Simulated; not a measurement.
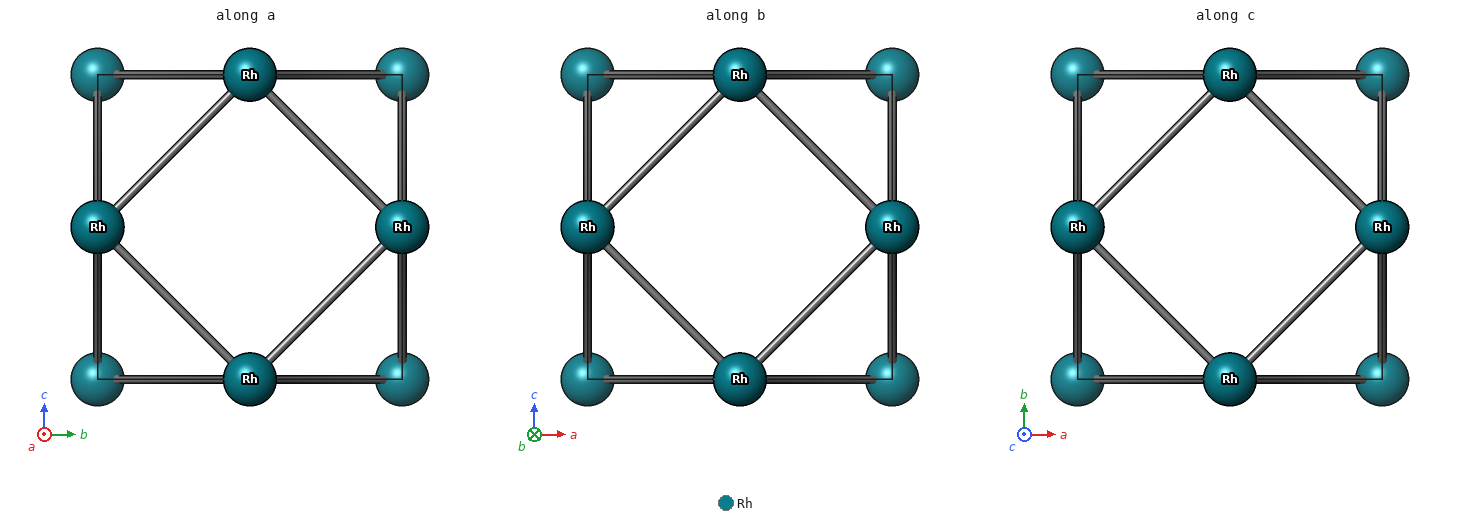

We look at a ball-and-stick model of the crystal along the a axis, along the b axis and along the c axis. Thin lines show the conventional unit cell, with boundary atoms drawn in all their periodic places.

Lattice parameters: a = 3.6884 Å, b = 3.6884 Å, c = 3.6884 Å, α = 90.000°, β = 90.000°, γ = 90.000°.

Convert the drawing into a CIF in P1 with every atom of the cell.

```cif
data_structure
_symmetry_space_group_name_H-M 'P 1'
_symmetry_Int_Tables_number 1
_cell_length_a 3.6884
_cell_length_b 3.6884
_cell_length_c 3.6884
_cell_angle_alpha 90.000
_cell_angle_beta 90.000
_cell_angle_gamma 90.000
_cell_volume 50.18
loop_
_atom_site_label
_atom_site_type_symbol
_atom_site_fract_x
_atom_site_fract_y
_atom_site_fract_z
_atom_site_occupancy
Rh1 Rh 0.5000 0.0000 0.0000 1
Rh2 Rh 0.0000 0.5000 0.0000 1
Rh3 Rh 0.0000 0.0000 0.5000 1
```

Origin of the cell: a random cell made by a generator, so it need not be a real form of the element. What is shown is the relaxed result from the program, DFT PBE, scalar-relativistic, plane waves, PAW.

Cost: the PBE cell relaxation behind this (3 atoms in its input) took 69 s (wall time) on one thread of Intel Xeon at 2.7 GHz, with a peak memory of 0.5 GiB. Command: `dft run input.yaml --threads 1 --pin off --max-ram 2560MiB --backend cpu --events-out ev --progress --plain --runs-dir out`. The host was shared with other jobs. The program was a development build.
